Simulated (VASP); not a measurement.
**Run report: Ga, optical-spectrum calculation (part 3 of 3)**

Ga (Pm-3m, 1 atom in the cell); Kohn-Sham DFT of a periodic cell, TPSS, VASP PAW PBE potentials, hard, no spin polarisation (VASP 6.6.1); cutoff 900 eV, 10×10×10 k-mesh, methfessel-paxton of 0.1 eV. The structure was built on a prototype by a generator; it need not be a known phase.

Geometry of the input (Å; fractional positions):
```
2.7165  0.0000  0.0000
0.0000  2.7165  0.0000
0.0000  0.0000  2.7165
Ga 0.0000  0.0000  0.0000
```

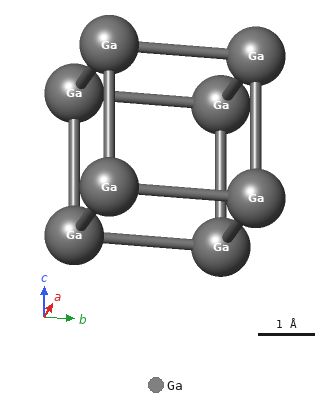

The structure as given in the input (ball-and-stick view of the cell of the calculation, seen at an oblique angle).

Parts of OUTCAR, continued
```
  frequency dependent IMAGINARY DIELECTRIC FUNCTION (independent particle, no local field effects) current-current
     E(ev)      X         Y         Z        XY        YZ        ZX
  --------------------------------------------------------------------------------------------------------------
     0.00000     0.00000     0.00000     0.00000     0.00000     0.00000     0.00000
     1.09033   375.06951   375.06951   375.06951    -0.00000    -0.00000     0.00000
     2.18065    -0.03739    -0.03739    -0.03739    -0.00000    -0.00000     0.00000
     3.27098     0.14834     0.14834     0.14834     0.00000    -0.00000    -0.00000
     4.36131     1.24869     1.24869     1.24869     0.00000    -0.00000     0.00000
     5.45164    -0.02223    -0.02223    -0.02223     0.00000     0.00000    -0.00000
     6.54196    -0.20008    -0.20008    -0.20008     0.00000     0.00000     0.00000
     7.63229     0.23918     0.23918     0.23918    -0.00000     0.00000     0.00000
     8.72262     1.34335     1.34335     1.34335    -0.00000    -0.00000    -0.00000
     9.81294     0.03445     0.03445     0.03445    -0.00000    -0.00000     0.00000
    10.90327     0.01112     0.01112     0.01112     0.00000     0.00000     0.00000
    11.99360    -0.00445    -0.00445    -0.00445    -0.00000    -0.00000    -0.00000
    13.08393     0.15732     0.15732     0.15732    -0.00000    -0.00000     0.00000
    14.17425     0.00478     0.00478     0.00478    -0.00000    -0.00000     0.00000
    15.26458     0.10806     0.10806     0.10806    -0.00000     0.00000    -0.00000
    16.35491     0.21522     0.21522     0.21522     0.00000    -0.00000     0.00000
    17.44523     0.33331     0.33331     0.33331    -0.00000     0.00000    -0.00000
    18.53556     0.15320     0.15320     0.15320     0.00000     0.00000    -0.00000
    19.62589     0.16728     0.16728     0.16728    -0.00000    -0.00000    -0.00000
    20.71621     0.11162     0.11162     0.11162    -0.00000    -0.00000     0.00000
    21.80654     0.30012     0.30012     0.30012    -0.00000     0.00000     0.00000
    22.89687     0.32811     0.32811     0.32811    -0.00000    -0.00000    -0.00000
    23.98720     0.26425     0.26425     0.26425    -0.00000     0.00000     0.00000
    25.07752     0.23246     0.23246     0.23246    -0.00000    -0.00000    -0.00000
    26.16785     0.26092     0.26092     0.26092     0.00000     0.00000     0.00000
    27.25818     0.18065     0.18065     0.18065     0.00000     0.00000     0.00000
    28.34850     0.12107     0.12107     0.12107    -0.00000    -0.00000    -0.00000
    29.43883     0.07606     0.07606     0.07606    -0.00000    -0.00000     0.00000
    30.52916     0.08863     0.08863     0.08863     0.00000    -0.00000     0.00000
    31.61949     0.17099     0.17099     0.17099    -0.00000     0.00000    -0.00000
    32.70981     0.10188     0.10188     0.10188     0.00000     0.00000    -0.00000
    33.80014     0.10430     0.10430     0.10430     0.00000     0.00000    -0.00000
    34.89047     0.15292     0.15292     0.15292    -0.00000    -0.00000     0.00000
    35.98079     0.16378     0.16378     0.16378     0.00000     0.00000     0.00000
    37.07112     0.02673     0.02673     0.02673    -0.00000    -0.00000    -0.00000
    38.16145     0.16574     0.16574     0.16574    -0.00000    -0.00000     0.00000
    39.25178     0.08711     0.08711     0.08711    -0.00000     0.00000    -0.00000
    40.34210     0.09653     0.09653     0.09653    -0.00000    -0.00000    -0.00000
    41.43243     0.09812     0.09812     0.09812     0.00000    -0.00000     0.00000
    42.52276     0.06872     0.06872     0.06872    -0.00000    -0.00000     0.00000
    43.61308     0.11885     0.11885     0.11885     0.00000     0.00000     0.00000
    44.70341     0.14996     0.14996     0.14996     0.00000    -0.00000    -0.00000
    45.79374     0.19508     0.19508     0.19508    -0.00000    -0.00000     0.00000
    46.88407     0.19715     0.19715     0.19715    -0.00000     0.00000    -0.00000
    47.97439     0.10587     0.10587     0.10587     0.00000     0.00000    -0.00000
    49.06472     0.15764     0.15764     0.15764    -0.00000    -0.00000    -0.00000
    50.15505     0.05057     0.05057     0.05057    -0.00000    -0.00000     0.00000
    51.24537     0.07993     0.07993     0.07993     0.00000    -0.00000    -0.00000
    52.33570     0.12834     0.12834     0.12834    -0.00000    -0.00000     0.00000
    53.42603     0.11249     0.11249     0.11249     0.00000     0.00000     0.00000
    54.51636     0.11419     0.11419     0.11419    -0.00000    -0.00000     0.00000
    55.60668     0.19203     0.19203     0.19203    -0.00000    -0.00000     0.00000
    56.69701     0.13278     0.13278     0.13278     0.00000     0.00000     0.00000
    57.78734     0.09019     0.09019     0.09019     0.00000     0.00000     0.00000
    58.87766     0.14991     0.14991     0.14991    -0.00000     0.00000     0.00000
    59.96799     0.01394     0.01394     0.01394     0.00000    -0.00000     0.00000
    61.05832     0.11057     0.11057     0.11057    -0.00000    -0.00000    -0.00000
    62.14864     0.01836     0.01836     0.01836    -0.00000    -0.00000     0.00000
    63.23897     0.09098     0.09098     0.09098    -0.00000    -0.00000     0.00000
    64.32930     0.11671     0.11671     0.11671     0.00000    -0.00000    -0.00000
    65.41963     0.08789     0.08789     0.08789    -0.00000    -0.00000     0.00000
    66.50995     0.10873     0.10873     0.10873    -0.00000    -0.00000    -0.00000
    67.60028     0.12417     0.12417     0.12417    -0.00000     0.00000    -0.00000
    68.69061     0.17619     0.17619     0.17619    -0.00000     0.00000    -0.00000
    69.78093     0.09542     0.09542     0.09542     0.00000    -0.00000    -0.00000
    70.87126     0.07672     0.07672     0.07672    -0.00000    -0.00000    -0.00000
    71.96159     0.07090     0.07090     0.07090    -0.00000     0.00000    -0.00000
    73.05192     0.08809     0.08809     0.08809    -0.00000     0.00000    -0.00000
    74.14224     0.06452     0.06452     0.06452    -0.00000    -0.00000    -0.00000
    75.23257     0.06388     0.06388     0.06388    -0.00000    -0.00000     0.00000
    76.32290     0.08399     0.08399     0.08399    -0.00000     0.00000    -0.00000
    77.41322     0.05581     0.05581     0.05581     0.00000     0.00000     0.00000
    78.50355     0.04352     0.04352     0.04352    -0.00000    -0.00000    -0.00000
    79.59388     0.06029     0.06029     0.06029     0.00000     0.00000     0.00000
    80.68421     0.06622     0.06622     0.06622    -0.00000    -0.00000    -0.00000
    81.77453     0.07725     0.07725     0.07725     0.00000    -0.00000    -0.00000
    82.86486     0.02673     0.02673     0.02673     0.00000     0.00000     0.00000
    83.95519     0.03488     0.03488     0.03488    -0.00000    -0.00000     0.00000
    85.04551     0.01252     0.01252     0.01252    -0.00000    -0.00000     0.00000
    86.13584     0.00392     0.00392     0.00392    -0.00000    -0.00000     0.00000
    87.22617    -0.00002    -0.00002    -0.00002     0.00000     0.00000    -0.00000
    88.31650     0.00304     0.00304     0.00304     0.00000     0.00000     0.00000
    89.40682    -0.00007    -0.00007    -0.00007     0.00000    -0.00000    -0.00000
    90.49715     0.00581     0.00581     0.00581     0.00000    -0.00000    -0.00000
    91.58748    -0.00000    -0.00000    -0.00000    -0.00000    -0.00000    -0.00000
    92.67780    -0.00000    -0.00000    -0.00000    -0.00000    -0.00000    -0.00000
    93.76813    -0.00000    -0.00000    -0.00000    -0.00000    -0.00000    -0.00000
    94.85846    -0.00000    -0.00000    -0.00000    -0.00000    -0.00000    -0.00000
    95.94879    -0.00000    -0.00000    -0.00000    -0.00000    -0.00000    -0.00000
    97.03911    -0.00000    -0.00000    -0.00000    -0.00000    -0.00000    -0.00000
    98.12944    -0.00000    -0.00000    -0.00000    -0.00000    -0.00000    -0.00000
    99.21977    -0.00000    -0.00000    -0.00000    -0.00000    -0.00000    -0.00000
   100.31009    -0.00000    -0.00000    -0.00000    -0.00000    -0.00000    -0.00000
   101.40042    -0.00000    -0.00000    -0.00000    -0.00000    -0.00000    -0.00000
   102.49075    -0.00000    -0.00000    -0.00000    -0.00000    -0.00000    -0.00000
   103.58107    -0.00000    -0.00000    -0.00000    -0.00000    -0.00000    -0.00000
   104.67140    -0.00000    -0.00000    -0.00000    -0.00000    -0.00000    -0.00000
   105.76173    -0.00000    -0.00000    -0.00000    -0.00000    -0.00000    -0.00000
   106.85206    -0.00000    -0.00000    -0.00000    -0.00000    -0.00000    -0.00000
   107.94238    -0.00000    -0.00000    -0.00000    -0.00000    -0.00000    -0.00000

  frequency dependent      REAL DIELECTRIC FUNCTION (independent particle, no local field effects) current-current
     E(ev)        X           Y           Z          XY          YZ          ZX
  --------------------------------------------------------------------------------------------------------------
     0.00000    37.84020    37.84020    37.84020    -0.00000    -0.00000     0.00000
     1.09033    52.56416    52.56416    52.56416    -0.00000    -0.00000     0.00000
     2.18065   -16.87149   -16.87149   -16.87149     0.00000     0.00000    -0.00000
     3.27098    -2.90403    -2.90403    -2.90403     0.00000     0.00000    -0.00000
     4.36131    -3.10928    -3.10928    -3.10928     0.00000     0.00000    -0.00000
     5.45164    -1.77133    -1.77133    -1.77133     0.00000    -0.00000     0.00000
     6.54196    -2.73489    -2.73489    -2.73489     0.00000     0.00000    -0.00000
     7.63229     0.00045     0.00045     0.00045     0.00000     0.00000    -0.00000
     8.72262     0.60092     0.60092     0.60092     0.00000     0.00000    -0.00000
     9.81294    -0.48946    -0.48946    -0.48946     0.00000     0.00000    -0.00000
    10.90327     0.25228     0.25228     0.25228     0.00000     0.00000    -0.00000
    11.99360     0.58618     0.58618     0.58618     0.00000     0.00000    -0.00000
    13.08393     0.76333     0.76333     0.76333     0.00000     0.00000     0.00000
    14.17425     0.69941     0.69941     0.69941     0.00000     0.00000    -0.00000
    15.26458     0.84250     0.84250     0.84250     0.00000     0.00000    -0.00000
    16.35491     0.80333     0.80333     0.80333    -0.00000     0.00000    -0.00000
    17.44523     0.79164     0.79164     0.79164     0.00000     0.00000     0.00000
    18.53556     0.83037     0.83037     0.83037     0.00000     0.00000    -0.00000
    19.62589     0.88211     0.88211     0.88211     0.00000     0.00000    -0.00000
    20.71621     1.02041     1.02041     1.02041     0.00000     0.00000     0.00000
    21.80654     0.88332     0.88332     0.88332     0.00000     0.00000    -0.00000
    22.89687     0.82861     0.82861     0.82861     0.00000     0.00000    -0.00000
    23.98720     0.91778     0.91778     0.91778    -0.00000    -0.00000    -0.00000
    25.07752     0.84759     0.84759     0.84759     0.00000     0.00000     0.00000
    26.16785     0.95486     0.95486     0.95486    -0.00000     0.00000     0.00000
    27.25818     0.97445     0.97445     0.97445     0.00000     0.00000     0.00000
    28.34850     0.93609     0.93609     0.93609     0.00000     0.00000     0.00000
    29.43883     0.91566     0.91566     0.91566    -0.00000     0.00000    -0.00000
    30.52916     0.90350     0.90350     0.90350     0.00000     0.00000     0.00000
    31.61949     0.96410     0.96410     0.96410     0.00000     0.00000     0.00000
    32.70981     0.86800     0.86800     0.86800     0.00000     0.00000    -0.00000
    33.80014     0.97291     0.97291     0.97291    -0.00000     0.00000     0.00000
    34.89047     0.98912     0.98912     0.98912     0.00000     0.00000     0.00000
    35.98079     0.96823     0.96823     0.96823    -0.00000    -0.00000    -0.00000
    37.07112     0.97013     0.97013     0.97013     0.00000     0.00000    -0.00000
    38.16145     0.91788     0.91788     0.91788     0.00000     0.00000    -0.00000
    39.25178     1.03575     1.03575     1.03575     0.00000     0.00000    -0.00000
    40.34210     0.98207     0.98207     0.98207     0.00000     0.00000     0.00000
    41.43243     1.03402     1.03402     1.03402    -0.00000    -0.00000    -0.00000
    42.52276     0.99988     0.99988     0.99988     0.00000     0.00000    -0.00000
    43.61308     0.94859     0.94859     0.94859     0.00000     0.00000    -0.00000
    44.70341     0.96888     0.96888     0.96888     0.00000     0.00000    -0.00000
    45.79374     0.98458     0.98458     0.98458    -0.00000     0.00000    -0.00000
    46.88407     1.01958     1.01958     1.01958     0.00000     0.00000    -0.00000
    47.97439     0.99463     0.99463     0.99463     0.00000     0.00000     0.00000
    49.06472     0.93418     0.93418     0.93418     0.00000     0.00000     0.00000
    50.15505     0.94335     0.94335     0.94335    -0.00000    -0.00000     0.00000
    51.24537     0.87520     0.87520     0.87520    -0.00000    -0.00000    -0.00000
    52.33570     0.95829     0.95829     0.95829     0.00000    -0.00000     0.00000
    53.42603     0.94365     0.94365     0.94365     0.00000     0.00000    -0.00000
    54.51636     0.88846     0.88846     0.88846     0.00000     0.00000     0.00000
    55.60668     0.92416     0.92416     0.92416    -0.00000    -0.00000    -0.00000
    56.69701     0.97904     0.97904     0.97904     0.00000     0.00000    -0.00000
    57.78734     0.98165     0.98165     0.98165     0.00000     0.00000    -0.00000
    58.87766     0.88135     0.88135     0.88135    -0.00000    -0.00000     0.00000
    59.96799     0.93506     0.93506     0.93506    -0.00000     0.00000     0.00000
    61.05832     0.91019     0.91019     0.91019     0.00000     0.00000    -0.00000
    62.14864     0.93475     0.93475     0.93475     0.00000     0.00000    -0.00000
    63.23897     0.95996     0.95996     0.95996    -0.00000    -0.00000    -0.00000
    64.32930     0.92957     0.92957     0.92957    -0.00000     0.00000    -0.00000
    65.41963     0.96035     0.96035     0.96035     0.00000     0.00000     0.00000
    66.50995     0.97503     0.97503     0.97503     0.00000     0.00000     0.00000
    67.60028     0.92589     0.92589     0.92589     0.00000     0.00000     0.00000
    68.69061     0.91386     0.91386     0.91386     0.00000    -0.00000     0.00000
    69.78093     0.94434     0.94434     0.94434     0.00000     0.00000    -0.00000
    70.87126     0.92433     0.92433     0.92433    -0.00000    -0.00000    -0.00000
    71.96159     0.93508     0.93508     0.93508     0.00000     0.00000    -0.00000
    73.05192     0.91085     0.91085     0.91085    -0.00000     0.00000     0.00000
    74.14224     0.92520     0.92520     0.92520     0.00000     0.00000    -0.00000
    75.23257     0.87107     0.87107     0.87107    -0.00000     0.00000     0.00000
    76.32290     0.93289     0.93289     0.93289    -0.00000     0.00000     0.00000
    77.41322     0.93806     0.93806     0.93806     0.00000     0.00000     0.00000
    78.50355     0.87606     0.87606     0.87606     0.00000     0.00000     0.00000
    79.59388     0.93067     0.93067     0.93067     0.00000     0.00000    -0.00000
    80.68421     0.84532     0.84532     0.84532     0.00000    -0.00000     0.00000
    81.77453     0.90268     0.90268     0.90268    -0.00000    -0.00000     0.00000
    82.86486     0.89757     0.89757     0.89757    -0.00000    -0.00000    -0.00000
    83.95519     0.91548     0.91548     0.91548    -0.00000    -0.00000     0.00000
    85.04551     0.86340     0.86340     0.86340     0.00000     0.00000    -0.00000
    86.13584     0.88131     0.88131     0.88131     0.00000     0.00000    -0.00000
    87.22617     0.90763     0.90763     0.90763     0.00000    -0.00000     0.00000
    88.31650     0.91539     0.91539     0.91539     0.00000    -0.00000     0.00000
    89.40682     0.92263     0.92263     0.92263     0.00000    -0.00000     0.00000
    90.49715     0.91959     0.91959     0.91959     0.00000     0.00000    -0.00000
    91.58748     0.92878     0.92878     0.92878     0.00000     0.00000    -0.00000
    92.67780     0.93337     0.93337     0.93337     0.00000     0.00000    -0.00000
    93.76813     0.93694     0.93694     0.93694     0.00000     0.00000    -0.00000
    94.85846     0.93998     0.93998     0.93998     0.00000     0.00000    -0.00000
    95.94879     0.94266     0.94266     0.94266     0.00000     0.00000    -0.00000
    97.03911     0.94507     0.94507     0.94507     0.00000     0.00000    -0.00000
    98.12944     0.94725     0.94725     0.94725     0.00000     0.00000    -0.00000
    99.21977     0.94925     0.94925     0.94925     0.00000     0.00000    -0.00000
   100.31009     0.95110     0.95110     0.95110     0.00000     0.00000    -0.00000
   101.40042     0.95281     0.95281     0.95281     0.00000     0.00000    -0.00000
   102.49075     0.95440     0.95440     0.95440     0.00000     0.00000    -0.00000
   103.58107     0.95589     0.95589     0.95589     0.00000     0.00000    -0.00000
   104.67140     0.95728     0.95728     0.95728     0.00000     0.00000    -0.00000
   105.76173     0.95860     0.95860     0.95860     0.00000     0.00000    -0.00000
   106.85206     0.95983     0.95983     0.95983     0.00000     0.00000    -0.00000
   107.94238     0.96100     0.96100     0.96100     0.00000     0.00000    -0.00000
```

CONTCAR
```
Ga
   1.00000000000000
     2.7164799999999998    0.0000000000000000    0.0000000000000000
     0.0000000000000000    2.7164799999999998    0.0000000000000000
     0.0000000000000000    0.0000000000000000    2.7164799999999998
  Ga
     1
Direct
     0.0000000000000000    0.0000000000000000    0.0000000000000000

  0.00000000E+00  0.00000000E+00  0.00000000E+00
```

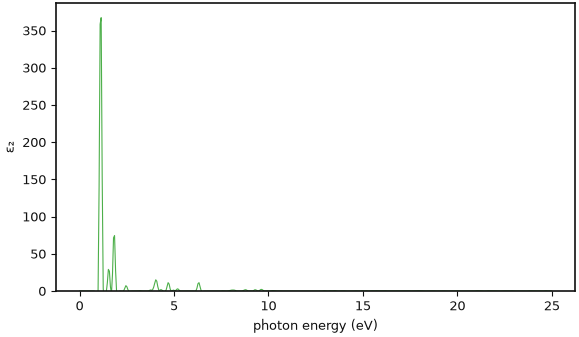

Imaginary part of the dielectric function (first component that the program prints). The highest peak, 367.3, lies at 1.14 eV.

The command was `mpirun -np 1 vasp_std > vasp.out`.
